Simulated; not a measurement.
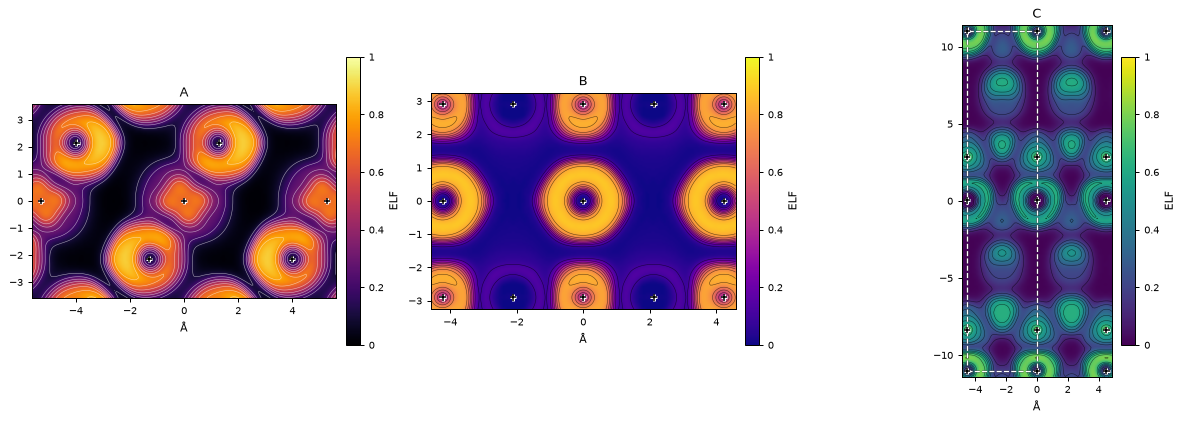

The electron localisation function of 3 systems, each on a plane through atoms (crosses mark nuclei in the plane).

These are results of DFT, PBE, plane waves, PAW, not measurements.

System 1: Hg$_{2}$TeSe, the (010) plane of the conventional cell. Space group R3m; started from the ordered alloy on zincblende lattice prototype, which need not be the ambient phase.

```
Se Te Hg
1.0
     4.51674    0.00000    0.00000
    -2.25837    3.91161    0.00000
     0.00000    0.00000   22.08703
Se Te Hg
3 3 6
Direct
  0.66667 0.33333 0.33285
  0.33333 0.66667 0.66619
  0.00000 0.00000 0.99952
  0.33333 0.66667 0.16748
  0.00000 0.00000 0.50081
  0.66667 0.33333 0.83415
  0.33333 0.66667 0.29605
  0.00000 0.00000 0.62938
  0.66667 0.33333 0.96271
  0.00000 0.00000 0.12029
  0.66667 0.33333 0.45362
  0.33333 0.66667 0.78695
```

System 2: RbZnF$_{3}$, the (110) plane of the conventional cell. Space group P4/mmm; started from the cubic perovskite prototype, which need not be the ambient phase; changed on purpose from its base cell (uniaxial x strain +3.0%); computed pressure about 2 GPa in this cell.

```
Rb Zn F
1.0
     0.00000    4.10679    0.00000
     0.00000    0.00000    4.10679
     4.22999    0.00000    0.00000
Rb Zn F
1 1 3
Direct
  0.00000 0.00000 0.00000
  0.50000 0.50000 0.50000
  0.50000 0.00000 0.50000
  0.00000 0.50000 0.50000
  0.50000 0.50000 0.00000
```

System 3: PtSe$_{2}$, the (110) plane of the conventional cell. Space group P-3m1; started from the 1T (CdI2) bulk prototype, which need not be the ambient phase; computed pressure about 4 GPa in this cell.

```cif
data_structure
_symmetry_space_group_name_H-M 'P 1'
_symmetry_Int_Tables_number 1
_cell_length_a 3.7287
_cell_length_b 3.7287
_cell_length_c 5.2772
_cell_angle_alpha 90.000
_cell_angle_beta 90.000
_cell_angle_gamma 120.000
_cell_volume 63.54
loop_
_atom_site_label
_atom_site_type_symbol
_atom_site_fract_x
_atom_site_fract_y
_atom_site_fract_z
_atom_site_occupancy
Pt1 Pt 0.00000 0.00000 0.00000 1
Se1 Se 0.33333 0.66667 0.24622 1
Se2 Se 0.66667 0.33333 0.75378 1
```

**Which map belongs to which system?**

Panel A is system 3, PtSe$_{2}$: the plane holds Pt and Se. Pt–Se (2.51 Å): the ELF is about 0.50 at the midpoint. Panel B is system 2, RbZnF$_{3}$: the plane holds Rb, Zn and F. Rb–F (2.90 Å): the ELF is about 0.05 at the midpoint: a closed-shell, largely ionic contact. Panel C is system 1, Hg$_{2}$TeSe: the plane holds Se, Te and Hg. Hg–Se (2.67 Å): the ELF is about 0.35 at the midpoint and 0.20 at its lowest between the atoms.

Wall time of the runs: PBE single point (2 runs, 3 to 5 atoms), 1.1 to 3.2 s each on 2 to 4 threads; PBE band structure (4 atoms), 20 s on 2 threads. They ran on Arm Neoverse V2 (where recorded). Launch command of the longest: `dft run input.yaml --threads 2 --pin off --max-ram 2211MiB --backend cpu --events-out ev --progress --plain --runs-dir out`. This isn't a like-for-like benchmark. Some hosts were shared, and the program was a development build.
